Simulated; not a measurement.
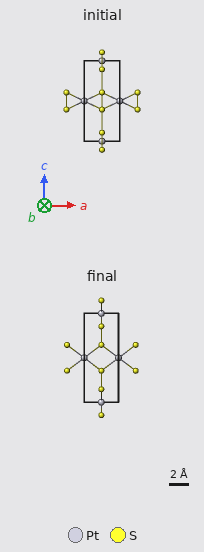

The structure of crystalline PtS2 (a generated structure, set up in P4_2/mmc) (coarse preliminary run) before (top) and after (bottom) a relaxation, at one scale.

The picture is a ball-and-stick view of the cell of the calculation, seen along the b axis.

Method: DFT PBE, scalar-relativistic, plane waves, PAW.

Input file:
```yaml
crystal:
  lattice:
    - [3.88155119, 0.0, 0.0]
    - [0.0, 3.88155119, 0.0]
    - [0.0, 0.0, 8.76455265]
  atoms:
    - { symbol: Pt, position: [0.5, 0.0, 0.0] }
    - { symbol: Pt, position: [0.0, 0.5, 0.5] }
    - { symbol: S, position: [0.5, 0.5, 0.89384807] }
    - { symbol: S, position: [0.5, 0.5, 0.60615193] }
    - { symbol: S, position: [0.5, 0.5, 0.10615193] }
    - { symbol: S, position: [0.5, 0.5, 0.39384807] }
basis:
  ecutwfc: 420
kpoints:
  mp_grid: { grid: [4, 4, 2] }
hamiltonian:
  xc: pbe
scf:
  occupations: { method: gaussian, width: 0.1 }
  lower_state_search: "off"
output:
  forces: true
  stress: true
  eigenvalues: true
relax:
  adjacent_minimum: "off"
  f_tol: 0.04
  max_steps: 70
  cell: { stress_tol: 0.4 }
```

Command:
```bash
dft run input.yaml --threads 1 --pin off --max-ram 2560MiB --backend cpu --events-out ev --progress --plain --runs-dir out
```

Q: What changed between the two?

A: The energy falls by 5.994 eV per cell of the calculation in 11 accepted moves (12 points after the start). Largest force component: 9 eV/Å at the start, 0.029 eV/Å at the end. The pressure goes from 33.24 to 0.05 GPa. The SCF was repeated once at an unchanged geometry on a basis and grid sized afresh for the cell, which shifted the energy by 3.1 meV per cell of the calculation at most. The largest moves relative to the cell, 0.38 Å, are those of S3, S4, S5 and S6. S6 goes along −c. Pt stays in place. The volume changes by +2.8 %, with a = b 3.882 → 3.744 Å (−3.5 %), c 8.765 → 9.681 Å (+10.5 %). Among the contacts that change: S3–S5 1.861 → 2.820 Å, S3–S4 2.522 → 2.020 Å, Pt1–S3 2.152 → 2.344 Å. Near contacts open: S3–S5 (1.86 → 2.82 Å), S4–S6 (1.86 → 2.82 Å). Bond angles that change, for instance: Pt2–S6–Pt2 128.8° → 106.0°, S4–Pt2–S4 128.8° → 106.0°, Pt2–S6–S5 115.6° → 127.0°. The space group stays P4_2/mmc (No. 131). Cost: 45 s on 1 thread of Arm Neoverse V2 (shared host), peak memory 0.38 GiB.

Limits of the set-up: the k-point mesh may be coarse for a cell with partly filled bands; without a dispersion correction the spacing of layers or molecules that only dispersion holds together is unreliable.
